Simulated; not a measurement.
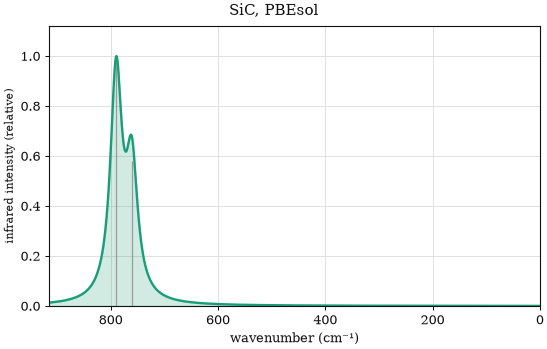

The plot gives the computed infrared spectrum of the zone-centre phonons for SiC, space group P6_3mc (No. 186) (cell built by us, not taken from a database). Lines are broadened by Lorentzians of 26 cm⁻¹ full width; the spectrum is scaled to its strongest line. These are zero-field (TO) frequencies; inactive modes don't show.

Structure:
```yaml
crystal:
  lattice:
    - [3.07606, 0.00000, 0.00000]
    - [-1.53803, 2.66395, 0.00000]
    - [0.00000, 0.00000, 5.04765]
  atoms:
    - { symbol: Si, position: [0.33333, 0.66667, 0.99959] }
    - { symbol: Si, position: [0.66667, 0.33333, 0.49959] }
    - { symbol: C, position: [0.33333, 0.66667, 0.37541] }
    - { symbol: C, position: [0.66667, 0.33333, 0.87541] }
```

Method: perturbation theory at the zone centre of a relaxed insulator, optical modes (intensities summed over a level), dielectric tensors and Born charges, a negative frequency is imaginary, spin-unpolarised plane waves. Level: PBEsol.

```csv
setting,value
periodic directions,3
potentials,PAW
wave cutoff,420 eV
k mesh,9×9×4
```

### Which are the strongest infrared lines?

The strongest infrared line is at 789.8 cm⁻¹, followed by 760.6 (58 % of it).

Keep in mind: response not fully shown to be converged on the k mesh.

The computed values:

```tsv
frequency (cm⁻¹)	degeneracy	infrared ((debye/Å)²/amu)
253.2	2	0
590.6	1	0
756.8	2	0
760.6	1	45.6
789.8	2	78.8
825.5	1	0
```

The PBEsol phonon run behind this took 18 s on 4 threads of Arm Neoverse V2, with a peak memory of 0.62 GiB. Command: `dft run input.yaml --threads 4 --pin off --max-ram 7372MiB --backend cpu --events-out ev --progress --plain --runs-dir out`. The host was shared, and the program was a development build.
